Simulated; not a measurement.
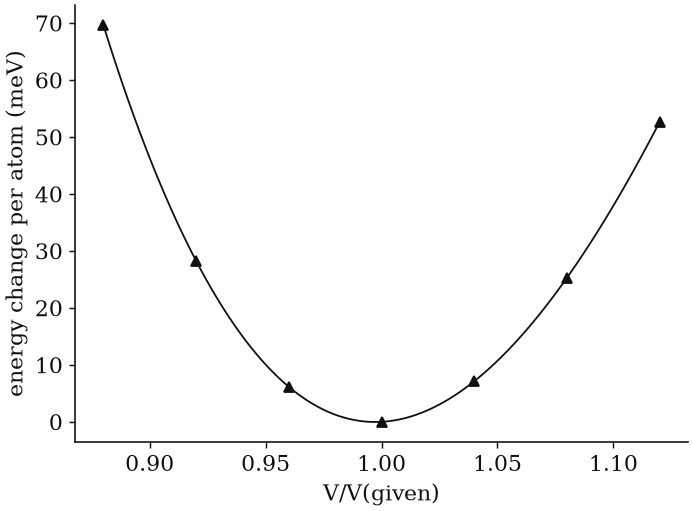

Plotted: energy change per atom against V/V(given).

Method: plane-wave DFT, scalar-relativistic PAW made under PBE with cores redone for the functional, no dispersion; the given relaxed cell is scaled uniformly, energy at zero smearing counts from the unscaled cell, pressure at the given Fermi-Dirac smearing is positive in compression. Level: BLYP, no spin polarisation.

Q: For which of these solids was it computed?
A. Lu, P6_3/mmc (No. 194), 29.9 Å³/atom
B. Ru, P6_3/mmc (No. 194), 14.4 Å³/atom
C. Ba, Im-3m (No. 229), 66.4 Å³/atom

A: A, Lu: energy change per atom from 0.00 meV to 69.70 meV, V0 29.77 Å³/atom, B0 44.8 GPa. The others give: Ba, energy change per atom from 0.00 meV to 29.06 meV, V0 66.35 Å³/atom, B0 8.34 GPa; Ru, energy change per atom from 0 meV to 222 meV, V0 14.42 Å³/atom, B0 269 GPa.

Time and hardware: 21 timed runs behind this (BLYP equation of state) took 2.8 to 55 s of wall time each (median 6.2 s), on 1 to 4 threads (processor not recorded). The program was a development build.
